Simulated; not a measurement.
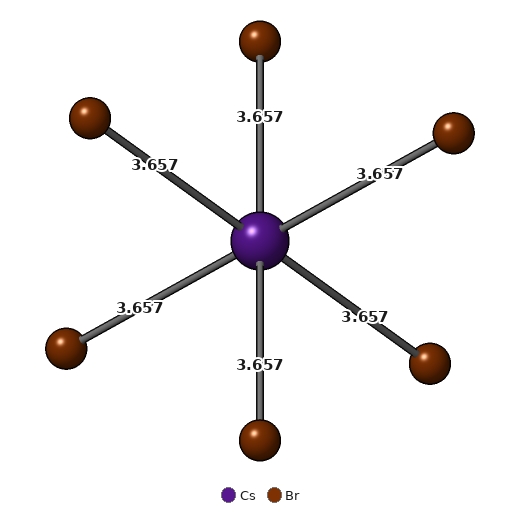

The surroundings of site Cs1 (at 0.000, 0.000, 0.000) in CsBr in space group Fm-3m, with bond lengths in Å.

The cell is taken from the input geometry of an electronic-structure calculation (not necessarily at equilibrium); the starting structure was generated, so it need not be a known form of this composition.

```yaml
crystal:
  lattice:
    - [7.31392, 0.00000, 0.00000]
    - [0.00000, 7.31392, 0.00000]
    - [0.00000, 0.00000, 7.31392]
  atoms:
    - { symbol: Cs, position: [0.00000, 0.00000, 0.00000] }
    - { symbol: Br, position: [0.50000, 0.00000, 0.00000] }
    - { symbol: Cs, position: [0.00000, 0.50000, 0.50000] }
    - { symbol: Br, position: [0.50000, 0.50000, 0.50000] }
    - { symbol: Cs, position: [0.50000, 0.00000, 0.50000] }
    - { symbol: Br, position: [0.00000, 0.00000, 0.50000] }
    - { symbol: Cs, position: [0.50000, 0.50000, 0.00000] }
    - { symbol: Br, position: [0.00000, 0.50000, 0.00000] }
```

Bond valence s = exp((R0 − d)/b), R0 fitted to published crystal structures with b = 0.37 Å; R0 in Å: Cs+–Br 2.961.

Q: Calculate the bond-valence sum of Cs1 from the bonds drawn.

A: 6 × 0.152 = 0.91 v.u., against a formal valence of 1: a close match.

Q: And over the whole structure?

A:
```
site              x, y, z  formal valence  bond-valence sum  difference
 Cs1  0.000, 0.000, 0.000              +1              0.91       -0.09
 Br1  0.500, 0.000, 0.000              −1              0.91       -0.09
```

These sums include all anions within 5 Å. The global instability index (root mean square of the differences over all atoms) is 0.09 v.u.: little strain. The cell was not relaxed for this table, and a volume that is off by a few per cent shifts all sums together.

The PBEsol dynamics run behind this (2 atoms in its input) needed 38 s (wall time) on 4 threads of Arm Neoverse N1, with a peak memory of 0.5 GiB. Command: `dft run input.yaml --threads 4 --pin off --max-ram 3686MiB --backend cpu --events-out ev --progress --plain --runs-dir out`. The host was shared, so the time is rough. The program was a development build.
